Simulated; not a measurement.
C: geometry relaxation

System: C (I4₁32, 4 atoms in the cell).
Method: DFT PBE, scalar-relativistic, plane waves, PAW, no spin polarisation.

The structure was made by a generator, so it may or may not be a known phase.

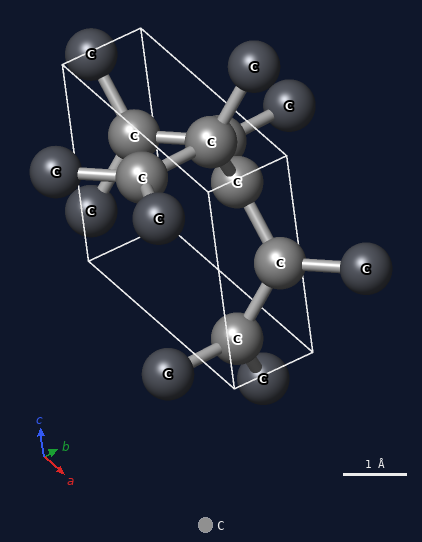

**Figure 1.** The input geometry (ball-and-stick view of the cell of the calculation, seen slightly off an axis; neighbours outside the cell are drawn fainter). An atom can appear more than once, as a periodic image. Near neighbours in the periodic cell (some may lie outside the picture): C has 3 C at 1.46 Å.

**Key numbers**

- outcome: converged
- space group (tolerance 0.01 Å): I4₁32 (214)
- electrons treated: 16
- free energy: −998.5564 eV
- Fermi energy: 6.801 eV
- gap on the k-point mesh: none (metallic)
- pressure: −0.01 GPa
- final volume: 35.05 Å³
- largest force (length of the vector) at the end: under 0.001 eV/Å
- final cell: a = 3.571 Å, b = 3.571 Å, c = 3.571 Å, α = 109.47°, β = 109.47°, γ = 109.47°
- hardware: 1 thread of Intel Xeon @ 2.50GHz (Skylake/Cascade Lake), 189 GiB of memory available, shared host
- wall time: 27 s
- peak memory: 0.39 GiB

**The input**
```yaml
crystal:
  lattice:
    - [-2.0615612112, 2.0615612112, 2.0615612112]
    - [2.0615612112, -2.0615612112, 2.0615612112]
    - [2.0615612112, 2.0615612112, -2.0615612112]
  atoms:
    - { symbol: C, position: [0.75, 0.75, 0.75] }
    - { symbol: C, position: [0.5, 0.0, 0.75] }
    - { symbol: C, position: [0.0, 0.75, 0.5] }
    - { symbol: C, position: [0.75, 0.5, 0.0] }
basis:
  ecutwfc: 420
kpoints:
  mp_grid: { grid: [16, 16, 16] }
hamiltonian:
  xc: pbe
scf:
  occupations: { method: gaussian, width: 0.1 }
output:
  forces: true
  stress: true
  eigenvalues: true
relax:
  adjacent_minimum: "off"
  f_tol: 0.01
  max_steps: 80
  cell: { stress_tol: 0.05 }
```

Launched with:
```bash
dft run input.yaml --threads 1 --pin off --max-ram 2560MiB --backend cpu --events-out ev --progress --plain --runs-dir out
```

**Log**
```
Engine: dft, x86_64-unknown-linux-gnu
Pseudopotentials: kind: paw
Pseudopotential: C, paw, valence charge 4, recommended cutoff 420 eV (normal), C.paw
Functional definition: PBE
  parameter kappa = 0.804
  parameter beta = 0.06672455060314922
  exchange = pbe_x(kappa = kappa, mu = beta*pi^2/3)
  correlation = pbe_c(beta = beta)
Crystal: 4 atoms, lattice volume = 35.047 Å³
Basis set: ecut = 420 eV, 675 PW (Γ), exchange–correlation on 48×48×48 points (8 copies of the dense FFT grid, shifted against one another)
Bands: 12, of which v1, the nominal top of the filled ones, is band 8 counted from 1 (7 counted from 0)
Symmetry: 24 space group operations
Space group: I4132 (ITA 214), of the structure as read, at distance tolerance 3.3e-5 Å
k-points: 145 of 4096 (time reversal used)
Non-local potential: C, projectors of the file, l = 0: 2, l = 1: 2, l = 2: 1
PAW form: soft (Blöchl's): semilocal exchange-correlation on the pseudo side does not see the compensation charge
PAW one-centre angular grid: C, 110 points (default); XC on 64 Gauss nodes
Initial density: superposition of atomic densities (neutral atoms: chi_scale 0, normalization atom), corrected by the library's trained network
Initial wavefunctions: pseudopotential atomic-orbital guess
Functional: x = pbe(κ = 0.804, μ = 0.2195149727645171), c = pbe(β = 0.06672455060314922)
SCF iter   1: F=—  HF=-998.553534 eV  |F-HF|=—  |Δ(HF+E_count)|=         —  Δρ=5.28e-3  dr2=3.74e-3  ethr=1.77e-3  ⟨swp⟩=4.8  Hψ=9530  notcnv=0
preconditioner: auto → Kerker (q_TF=auto, 2.394 Å⁻¹)  [metal: Δε(μ)=0.005 eV  Ē_g=13.765 eV  σ=0.100 eV  W_gap=0.03  n_scr=12 (ndim 8)  ℏωp=25.1 eV  f_vac=0.000  D(μ)=2.53/eV (n_scr^D=18)]
SCF iter   2: F=—  HF=-998.555284 eV  |F-HF|=—  |Δ(HF+E_count)|=   1.75e-3  Δρ=3.03e-3  dr2=1.29e-3  ethr=2.34e-5  ⟨swp⟩=1.9  Hψ=3599  notcnv=0
SCF iter   3: F=—  HF=-998.556414 eV  |F-HF|=—  |Δ(HF+E_count)|=   1.13e-3  Δρ=2.34e-4  dr2=8.53e-6  ethr=8.07e-6  ⟨swp⟩=2.9  Hψ=2910  notcnv=0
SCF iter   4: F=—  HF=-998.556427 eV  |F-HF|=—  |Δ(HF+E_count)|=   1.27e-5  Δρ=8.18e-5  dr2=1.21e-6  ethr=5.33e-8  ⟨swp⟩=2.5  Hψ=2836  notcnv=0
SCF iter   5: F=—  HF=-998.556430 eV  |F-HF|=—  |Δ(HF+E_count)|=   3.01e-6  Δρ=2.48e-5  dr2=1.29e-7  ethr=7.58e-9  ⟨swp⟩=2.1  Hψ=2881  notcnv=0
SCF iter   6: F=-998.556430 eV  HF=-998.556430 eV  |F-HF|=8.10e-9  |Δ(HF+E_count)|=   3.26e-7  Δρ=4.12e-6  dr2=6.30e-9  ethr=6.25e-10  ⟨swp⟩=5.3  Hψ=7613  notcnv=0
SCF 1 converged in 6 iterations: F = -998.556430 eV  dr2 = 6.30e-9
  greatest PAW one-centre occupation: 0.666 electrons in one spin orbital (limit 2), on the C atom at site 3 (counted from 0), in its partial waves of l = 0
relax step   1: F+E_penalty+E_count = -998.55643028 eV  Δ(F+E_penalty+E_count) = +0.000e0 eV  max|allowed force component| = 6.592e-17 eV/Å  Δτ_max = 0.0000 Å  P = -0.011 GPa  Ω = 35.047 Å³  (6 SCF iters, dr2 threshold 1.00e-7 eV, accepted)
Initial density: handed on by an earlier stage of this run
Initial wavefunctions: pseudopotential atomic-orbital guess (no wavefunctions were taken with the density)
iter 1 solved again at ethr=1.55e-7 eV; its pass at ethr=3.10e-3 eV (dr2=2.48e-5 eV) is discarded
SCF iter   1: F=—  HF=-998.556428 eV  |F-HF|=—  |Δ(HF+E_count)|=         —  Δρ=4.34e-6  dr2=7.52e-9  ethr=1.55e-7  ⟨swp⟩=3.2  Hψ=14029  notcnv=0
eigensolver tolerance schedule: the retry pair's looser diagonalisation over-reported the residual by 3291.39 of it (diagonalisation noise at 0.20 of the residual, at the tolerance the schedule requests for it); recorded, not acted on — ethr = c·dr2/N_el stays at c = 1.0e-1
preconditioner: auto → Kerker (q_TF=auto, 2.394 Å⁻¹)  [metal: Δε(μ)=0.006 eV  Ē_g=13.746 eV  σ=0.100 eV  W_gap=0.03  n_scr=12 (ndim 8)  ℏωp=25.1 eV  f_vac=0.000  D(μ)=2.53/eV (n_scr^D=18)]
SCF iter   2: F=—  HF=-998.556430 eV  |F-HF|=—  |Δ(HF+E_count)|=   2.04e-6  Δρ=2.77e-6  dr2=2.98e-9  ethr=4.70e-11  ⟨swp⟩=3.0  Hψ=3509  notcnv=0
SCF iter   3: F=—  HF=-998.556430 eV  |F-HF|=—  |Δ(HF+E_count)|=   5.20e-9  Δρ=8.21e-7  dr2=3.89e-10  ethr=1.86e-11  ⟨swp⟩=2.2  Hψ=2884  notcnv=0
SCF iter   4: F=-998.556430 eV  HF=-998.556430 eV  |F-HF|=1.07e-11  |Δ(HF+E_count)|=  3.53e-10  Δρ=2.98e-7  dr2=2.96e-11  ethr=1.00e-12  ⟨swp⟩=3.2  Hψ=7531  notcnv=0
SCF 2 converged in 4 iterations: F = -998.556430 eV  dr2 = 2.96e-11
relax step   2: F+E_penalty+E_count = -998.55643028 eV  Δ(F+E_penalty+E_count) = -2.031e-9 eV  max|allowed force component| = 8.442e-17 eV/Å  Δτ_max = 0.0000 Å  P = -0.012 GPa  Ω = 35.047 Å³  stress off target by 1.19e-2 GPa  SCF on the basis re-selected at this cell (its energy is not comparable with the rows above)  (4 SCF iters)
```

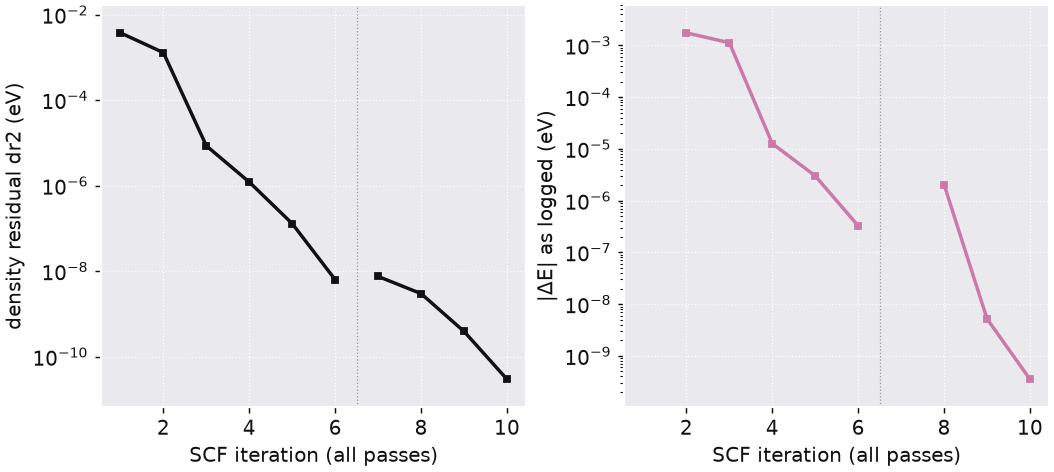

**Figure 2.** Convergence of the self-consistent field: density residual dr2 and size of the energy change against the SCF iteration. The dotted lines part the SCF passes of the relaxation: geometry steps, rejected trials and re-solves on a re-selected basis. The passes take 6 and 4 iterations.

```
basis re-selected at this cell: Δ(F+E_penalty+E_count) = -2.031e-9 eV, ΔP = -0.000 GPa vs the last step (what re-selecting the basis moved, of the pressure what is left beyond the Pulay correction that the steps carried, after the strain that the cell walked since its last selection, with what the two solves' SCF thresholds leave and, on support functions, any second-order correction that the steps lacked; it is no measure of the basis error at this ecutwfc). This SCF's stress stands 1.19e-2 GPa from its target on what of the cell is left free (relax.cell.stress_tol is 5.00e-2 GPa) and its largest allowed force component is 8.44e-17 eV/Å (relax.f_tol is 1.00e-2 eV/Å): within both
SCF converged after 4 iterations
Free energy (F): -998.556430 eV
Harris-Foulkes:  -998.556430 eV  (|F-HF|=1.07e-11)
Internal energy: -998.543791 eV  (E = F + TS)
E sigma→0 (E₀):  -998.550111 eV
Entropy (-TS):   -0.012639 eV (-3.160 meV/atom)
Fermi energy:    6.801435 eV
--- Per-component energies (eV) ---
  E_band       = -23.864208
  E_kinetic    = 357.857017
  E_local      = -519.563261  (includes V_loc(G=0)·N_el)
  E_nonlocal   = 108.652621
  E_hartree    = 144.980579
  E_xc         = -189.754091
  E_vxc        = -234.847118  (∫ρ·V_xc dr)
  E_paw        = -396.354640  (= ΣΔE_a)
  E_vpaw       = -25.924761  (= ΣTr[D̂ρ^β])
  E_aug_tail   = 0.000029  (compensation charges beyond the density's cutoff)
  E_ewald      = -504.362045
  E_smearing   = -0.012639  (= −TS)
  E_closure    = -0.000000  (closes the sum)
  Σ components = -998.556430   (vs F -998.556430, Δ=0.00e0)
--- Forces (eV/Å), atoms counted from 1 ---
  atom   1  C     -0.00000000     0.00000000     0.00000000
  atom   2  C     -0.00000000    -0.00000000     0.00000000
  atom   3  C     -0.00000000    -0.00000000     0.00000000
  atom   4  C     -0.00000000     0.00000000     0.00000000
  max |Σ_I F_I| component: 1.30e-16 eV/Å
--- Stress (GPa, compression-positive) ---
       -0.011947       0.000000       0.000000
        0.000000      -0.011947       0.000000
        0.000000       0.000000      -0.011947
  P = ⅓ Tr σ = -0.0119 GPa (-0.119 kbar)
--- Band table (eV; the first three rows and the last of 145) ---
  k-point 0: bands = ["-11.9648", "-2.9159", "-2.9159", "-2.9159", "-0.2283", "-0.2283", "4.4256", "4.4256", "4.4256", "12.8333", "13.6326", "16.0797"]
  k-point 1: bands = ["-11.9231", "-3.6081", "-2.9681", "-2.3319", "-0.2450", "-0.1764", "4.4199", "4.4824", "4.5398", "12.7232", "13.7670", "15.3803"]
  k-point 2: bands = ["-11.7988", "-4.3601", "-3.1092", "-1.9015", "-0.2945", "-0.0324", "4.4260", "4.6611", "4.8553", "12.4184", "14.1135", "14.8940"]
  k-point 144: bands = ["-7.8349", "-7.8349", "-7.8349", "-0.8109", "-0.8109", "-0.8109", "7.5940", "8.3809", "8.3809", "8.3809", "15.9339", "17.4019"]
--- Relaxed structure (1 steps of the walk, 1 accepted, 1 SCFs on fresh bases) ---
  F+E_penalty+E_count = -998.55643028 eV   max|allowed force component| = 8.442e-17 eV/Å   (the final SCF, on the basis selected at the relaxed cell)
  cell:  # Å, volume = 35.0468 Å³
    - [-2.0615612112, 2.0615612112, 2.0615612112]
    - [2.0615612112, -2.0615612112, 2.0615612112]
    - [2.0615612112, 2.0615612112, -2.0615612112]
  atoms:
    - { symbol: C, position: [0.75, 0.75, 0.75] }
    - { symbol: C, position: [0.5000000000000001, 0.0, 0.7500000000000001] }
    - { symbol: C, position: [0.0, 0.7500000000000001, 0.5000000000000001] }
    - { symbol: C, position: [0.7500000000000001, 0.5000000000000001, 0.0] }
```

**Trajectory as extended XYZ (Å, eV, eV/Å), 2 frames, from step=1 to step=2**
```
4
Lattice="-2.0616 2.0616 2.0616 2.0616 -2.0616 2.0616 2.0616 2.0616 -2.0616" Properties=species:S:1:pos:R:3:forces:R:3 step=1 energy=-998.55643 pressure_GPa=-0.01
C     1.5462    1.5462    1.5462    0.0000   0.0000   0.0000
C     0.5154    2.5770   -0.5154    0.0000   0.0000   0.0000
C     2.5770   -0.5154    0.5154    0.0000   0.0000   0.0000
C    -0.5154    0.5154    2.5770    0.0000   0.0000   0.0000
4
Lattice="-2.0616 2.0616 2.0616 2.0616 -2.0616 2.0616 2.0616 2.0616 -2.0616" Properties=species:S:1:pos:R:3:forces:R:3 step=2 energy=-998.55643 pressure_GPa=-0.01
C     1.5462    1.5462    1.5462    0.0000   0.0000   0.0000
C     0.5154    2.5770   -0.5154    0.0000   0.0000   0.0000
C     2.5770   -0.5154    0.5154    0.0000   0.0000   0.0000
C    -0.5154    0.5154    2.5770    0.0000   0.0000   0.0000
```

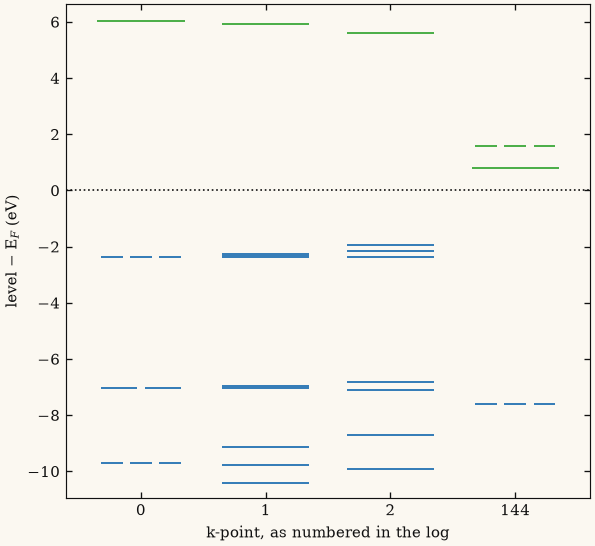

**Figure 3.** Kohn–Sham levels near the Fermi level (dotted) at the few k-points that the log prints; levels within 0.02 eV of each other stand side by side. The system is metallic on the full mesh.
